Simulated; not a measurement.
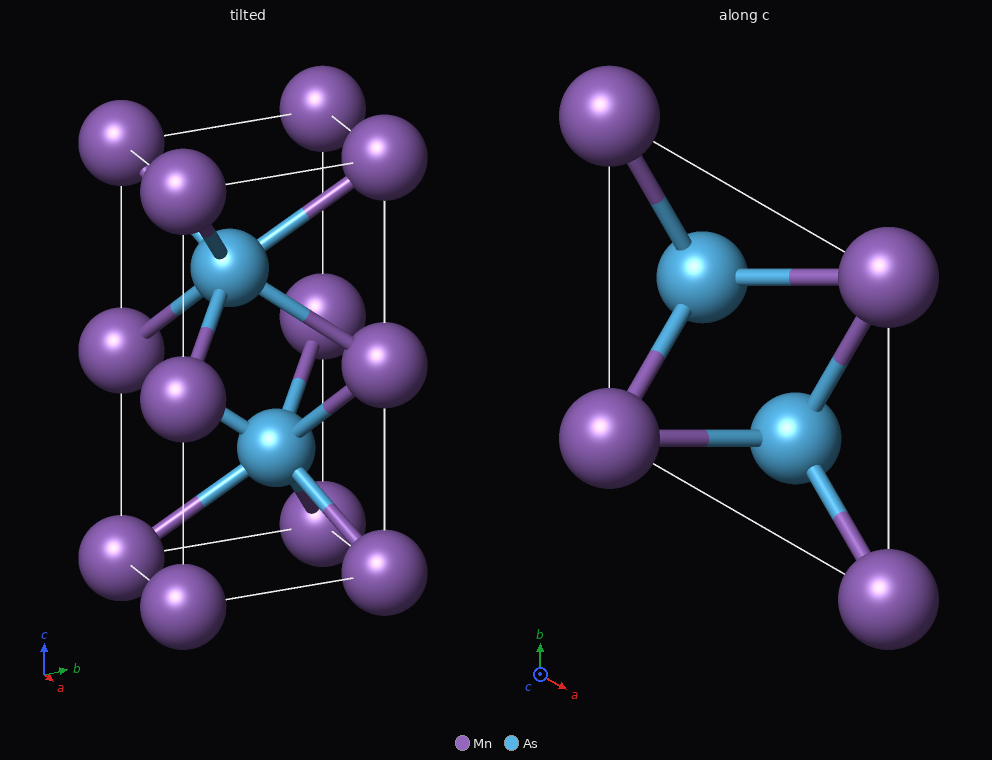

Structure drawing (ball-and-stick), viewed slightly off an axis and along the c axis. Lines trace the edges of the conventional unit cell.

Sticks join As–Mn up to 3.24 Å (cut-off distances).

**What ratio of elements does the structure have?**

MnAs. The cell holds 2 Mn, 2 As, counting shared atoms by their share.

**What space-group symmetry does the structure have?**

P6_3/mmc (No. 194), with Mn on 2a and As on 2c.

**Which known structure type is this?**

Nickel arsenide (NiAs) type.

**What are the neighbours of As?**

Six Mn in a distorted trigonal prismatic arrangement.

It goes back to a structure as deposited in the Crystallography Open Database. Earlier steps of the study may have refined or changed the cell and positions. A calculation with the program used it as input.

At this level of theory the cell isn't at rest (compressed, at 14 GPa), so its distances can differ from those at equilibrium, the more so the softer the solid.

The run behind this (4 atoms in its input) took 45 s of wall time on one thread of Arm Neoverse V2, with a peak memory of 0.7 GiB. The host was shared, so the time is rough. The program was a development build.
